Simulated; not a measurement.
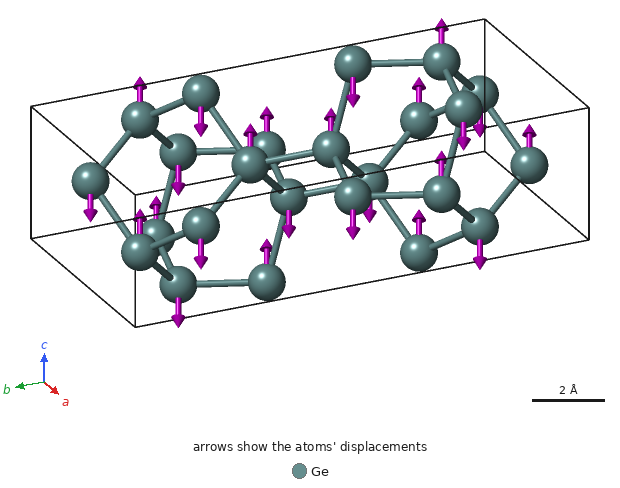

One vibrational mode of crystalline Ge (a generated structure) at the zone centre. Displacements are drawn as purple arrows; their common scale and sign are arbitrary. Style: ball-and-stick. Shown: the conventional cell (2 times the calculation's cell), from a free direction. Lengths and directions refer to the drawn axes.

The calculation used DFT PBE, scalar-relativistic, plane waves, PAW.

The input:
```yaml
crystal:
  lattice:
    - [3.4108577692, -7.0661243717, 0.0]
    - [3.4108577692, 7.0661243717, 0.0]
    - [0.0, 0.0, 4.0693951797]
  atoms:
    - { symbol: Ge, position: [0.1484772505, 0.4838570544, 0.0] }
    - { symbol: Ge, position: [0.8515227495, 0.5161429456, 0.0] }
    - { symbol: Ge, position: [0.5161429456, 0.8515227495, 0.0] }
    - { symbol: Ge, position: [0.4838570544, 0.1484772505, 0.0] }
    - { symbol: Ge, position: [0.9044411284, 0.7266115421, 0.5] }
    - { symbol: Ge, position: [0.0955588716, 0.2733884579, 0.5] }
    - { symbol: Ge, position: [0.2733884579, 0.0955588716, 0.5] }
    - { symbol: Ge, position: [0.7266115421, 0.9044411284, 0.5] }
basis:
  ecutwfc: 420
kpoints:
  mp_grid: { grid: [6, 6, 10] }
hamiltonian:
  xc: pbe
scf:
  occupations: { method: gaussian, width: 0.1 }
output:
  eigenvalues: true
phonons:
  method: dfpt
  eigenvectors: true
  qmesh: [1, 1, 2]
  temperatures: { t_max: 1000, t_step: 100 }
  qpath:
    path:
      - [[0.0, 0.0, 0.0], [-0.5, 0.5, 0.0], [-0.30825117, 0.69174883, 0.0]]
      - [[0.30825117, 0.30825117, 0.0], [0.0, 0.0, 0.0], [0.0, 0.0, 0.5], [0.30825117, 0.30825117, 0.5]]
      - [[-0.30825117, 0.69174883, 0.5], [-0.5, 0.5, 0.5], [-0.5, 0.5, 0.0]]
      - [[0.0, 0.0, 0.0], [0.0, 0.5, 0.0], [0.0, 0.5, 0.5], [0.0, 0.0, 0.5], [-0.5, 0.5, 0.5]]
    npoints: 8
```

Command:
```bash
dft run input.yaml --threads 4 --pin off --max-ram 8192MiB --backend cpu --events-out ev --progress --plain --runs-dir out
```

Frequencies are those without the non-analytic (LO–TO) term.

> Give the symmetry, activity and frequency of this mode.

This is the B₂g mode at 265 cm⁻¹, optical level 17 of 20, counted from below (close levels taken together), Raman-active by symmetry. All motion is along c; atoms of one kind move against one another, with no net shift of any sublattice.

The PBE phonon run behind this took 10 min of wall time on 4 threads of Arm Neoverse V2, with a peak memory of 4 GiB. The host was shared, and the program was a development build.
